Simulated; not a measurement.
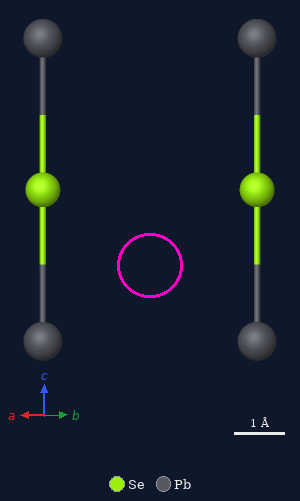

Perfect PbSe. The picture is a ball-and-stick view of the atoms within 4.6 Å of one point, in a slice 4.2 Å thick across the line of sight, seen along [110].

Method: DFT, PBEsol, PAW, plane waves. (plane-wave cutoff 420 eV; k-point mesh 1 × 1 × 1; mesh shifted by (0.25, 0.25, 0.25); no spin polarisation) Fermi-Dirac smearing of 0.01 eV. A uniform background neutralises the charged cell. The axes drawn are those of the host's conventional cell.

An extra hydrogen atom is put between the host's atoms (an interstitial) at the ringed place, in charge state +1. The supercell has 64 sites, and the atoms are relaxed at the host's cell.

Question: How do the neighbours respond?

Answer: The H atom starts at a place that has, in the undisturbed host, about 4 Pb at 2.64 Å, 4 Se at 2.64 Å around it and ends with 1 Se at 1.54 Å. Of the host's atoms, a lead atom moves furthest from its site, by 0.34 Å. The H atom itself moves about 1.60 Å from where it was put, the exact value depending on how a shift of the host is counted.

The relaxed defect, seen from the same direction:

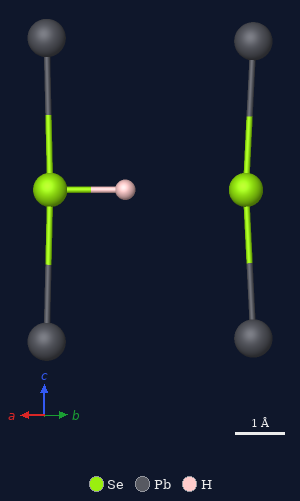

Limits of the set-up: the cell is charged, on a uniform background, and energies carry no finite-size correction.

Timing: the PBEsol relaxation behind this (65 atoms in its input) took 14 s of wall time on one NVIDIA GB200 GPU, with 8 threads of Arm Neoverse V2. Command: `dft run in.yaml --threads 8 --pin off --max-ram 118750MiB --runs-dir r --events-out ev --progress --plain --backend cuda --devices 0, --max-vram 170GiB`. The machine was shared, and the program was a development build.
